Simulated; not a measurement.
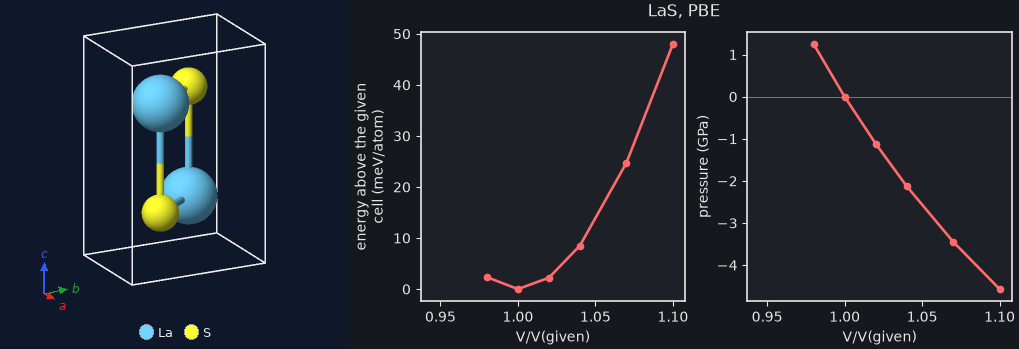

The figure shows the energy above the given cell and pressure against V/V(given) for LaS, space group P6_3/mmc (No. 194) (cell built by us, not taken from a database). The conventional cell is drawn beside the plot.

Cell as given: a = 4.946 Å, b = 4.946 Å, c = 5.839 Å, α = 90.00°, β = 90.00°, γ = 120.00°; 4 atoms.

Calculation: plane-wave density functional theory, PAW datasets, Gaussian smearing 0.05 eV: equation of state, the given cell scaled in volume with shape and atoms relaxed at each volume; third-order Birch-Murnaghan fit. Level: PBE, no spin polarisation.

PAW set soft_2; wave cutoff 420 eV; k mesh 10×10×6; symmetry use detected.

V(given) is 30.93 Å³/atom.

The points at V/V(given) 0.945 and 0.960 are left out of the plot. What values does the calculation give there?

```csv
V/V(given),energy above the given cell (meV/atom),pressure (GPa)
0.945,19.04,3.801
0.960,9.76,2.645
```

Wall time of the runs with 4 atoms in the input, where recorded: PBE fixed-volume relaxation (7 runs), 18 to 24 s each; PBE single point, 41 s. They ran on 2 threads of Arm Neoverse V1. The times give a sense of scale, and aren't a controlled comparison. The hosts were shared, and the program was a development build.
